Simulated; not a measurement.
```
Rh Se
1.0
     6.08178    0.00000    0.00000
     0.00000    6.08178    0.00000
     0.00000    0.00000    6.08178
Rh Se
4 8
Direct
  0.50000 0.50000 0.00000
  0.00000 0.50000 0.50000
  0.50000 0.00000 0.50000
  0.00000 0.00000 0.00000
  0.62277 0.62277 0.62277
  0.37723 0.37723 0.37723
  0.62277 0.87723 0.12277
  0.37723 0.12277 0.87723
  0.87723 0.12277 0.62277
  0.12277 0.87723 0.37723
  0.12277 0.62277 0.87723
  0.87723 0.37723 0.12277
```

Space group Pa-3; a generated structure, not necessarily the stable one; computed without spin polarisation.

These are results of an electronic-structure code, DFT PBE, scalar-relativistic, plane waves, PAW, not measurements.

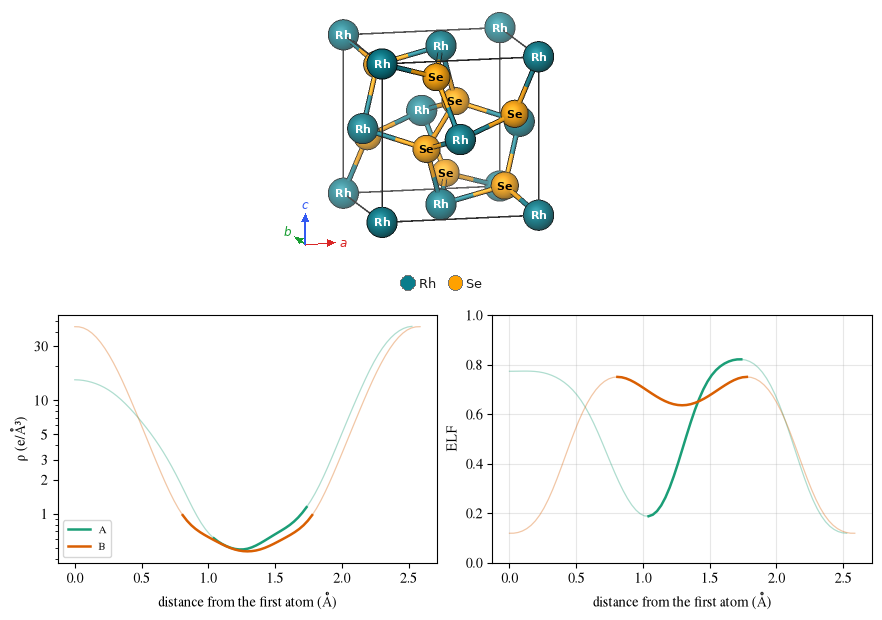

RhSe2. Valence electron density and ELF along straight lines between neighbouring atoms. Thin, pale parts lie inside the atomic spheres. The structure is drawn too.

Core electrons are frozen (PAW), and the valence fields are smoothed inside the atomic spheres.

Which curve belongs to which contact (Rh–Se and Se–Se)? The first atom named is at distance zero.

Answer. Curve A: Rh–Se (2.53 Å): ρ is about 0.48 e/Å³ halfway; the ELF is about 0.40 at the midpoint. Curve B: Se–Se (2.59 Å): ρ at the midpoint is about 0.47 e/Å³; the ELF peaks at about 0.75 between the atoms.

Cost: the PBE cell relaxation behind this (12 atoms in its input) took 2.3 min on one thread of Intel Xeon 6975P-C (Granite Rapids), with a peak memory of 0.83 GiB. The command was `dft run input.yaml --threads 1 --pin off --max-ram 2560MiB --backend cpu --events-out ev --progress --plain --runs-dir out`. The host was shared, so the time is rough. The program was a development build.
